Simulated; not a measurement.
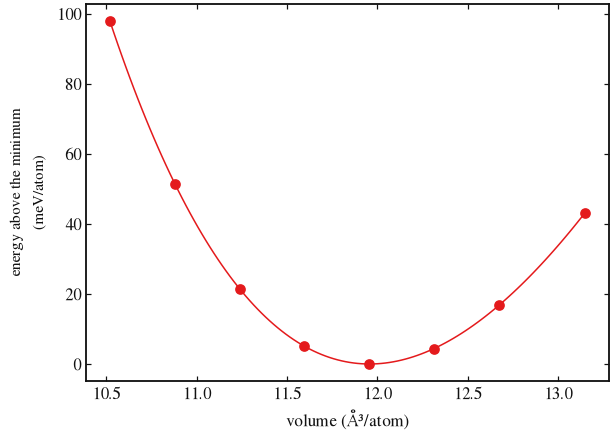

Computed with an electronic-structure code: third-order Birch-Murnaghan fit to density functional energies at scaled volumes of the given relaxed cell, shape and atoms relaxed at each volume (as far as symmetry leaves them free); energies count from the fitted minimum; plane waves with PAW datasets, Γ-centred k mesh. Level: PBE, no spin polarisation.

```csv
setting,value
wave cutoff,420 eV
k mesh,26×26×26
occupations,Gaussian
smearing width,0.1 eV
```

The given structure:
```yaml
crystal:
  lattice:
    - [0.00000, 1.81484, 1.81484]
    - [1.81484, 0.00000, 1.81484]
    - [1.81484, 1.81484, 0.00000]
  atoms:
    - { symbol: Cu, position: [0.50000, 0.50000, 0.50000] }
```

Caption: Energy above the minimum against volume for Cu, space group Fm-3m (No. 225).

A third-order Birch–Murnaghan fit gives V0 = 11.96 Å³/atom, B0 = 141 GPa and B′ = 5.0. The energy above the minimum is 97.8 meV/atom at volume 10.520 Å³/atom and 43.2 meV/atom at 13.150 Å³/atom; the lowest computed point is at volume 11.955 Å³/atom (0.0 meV/atom). The solid is metallic at every point.

Wall times, where recorded: PBE single point (7 runs), 3.5 to 5.2 s each; PBE cell relaxation, 18 s. They ran on one thread of Arm Neoverse V2. The times give a sense of scale, and aren't a controlled comparison. The hosts were shared, and the program was a development build.
